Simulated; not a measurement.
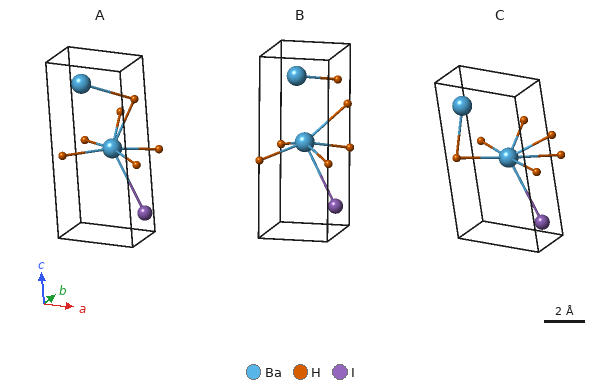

3 geometries from one relaxation of crystalline Ba2H3I (built on the Lu2Si3Pd-25 type type), in shuffled order. Style: ball-and-stick. Shown: the cell of the calculation, slightly off an axis.

Case: shaken.

Level of theory: DFT, PBEsol, plane waves, PAW. Set-up: plane-wave cutoff 420 eV; k-point mesh 6 × 4 × 2; occupations fermi dirac; smearing width 0.05 eV; no spin polarisation; cell and atoms relaxed; force threshold 0.01 eV/Å; at most 120 steps.

Question: Order the frames from highest to lowest energy.

Answer: B, A, C. They are steps 0, 9, 23, at +286 meV per atom, +162 meV per atom relative to the last. The atom that moves furthest relative to the cell is an H atom (1.66 Å along [2 0 −1]). By element the largest moves are H 1.66 Å, Ba 0.93 Å, I 0.20 Å. Cell: a 3.630 → 4.239 Å (+16.8 %), b 3.856 → 4.309 Å (+11.7 %), c 9.345 → 8.032 Å (−14.0 %), α 88.6° → 90.0°, β 89.1° → 105.2°, γ 90.4° → 90.1°. Volume +8.3 %. Near-neighbour distances that change, for instance: Ba–H 2.478 → 4.910 Å, Ba–H 2.656 → 4.913 Å, Ba–H 4.854 → 2.725 Å, Ba–H 3.108 → 4.988 Å. New near contacts form, among them: Ba–H (3.80 → 2.63 Å), Ba–H (3.81 → 2.63 Å), Ba–H (4.85 → 2.72 Å). Near contacts open, among them: Ba–H (2.48 → 4.91 Å), Ba–H (2.66 → 4.91 Å). Among the angles between lasting bonds that change: Ba–H–Ba 146.8° → 107.2°, Ba–H–Ba 79.3° → 117.8°, Ba–H–Ba 85.7° → 120.4°. Within 0.06 Å the space group is P1 at the start and Amm2 at the end; at a tighter tolerance it can be lower. After 21 accepted moves (23 points after the start) the energy has fallen by 286 meV per atom. Largest force component: 0.45 eV/Å at the start, 0.0044 eV/Å at the end. The pressure goes from 0.36 to 0.00 GPa. The SCF was repeated twice at an unchanged geometry on a basis and grid sized afresh for the cell, which shifted the energy by 5.3 meV per atom at most.

Cost: the PBEsol relaxation behind this (6 atoms in its input) took 2.3 min of wall time on 2 threads of Arm Neoverse V1, with a peak memory of 0.43 GiB. Launch command: `dft run input.yaml --threads 2 --pin off --max-ram 2211MiB --backend cpu --events-out ev --progress --plain --runs-dir out`. The host was shared, so the time is rough. The program was a development build.
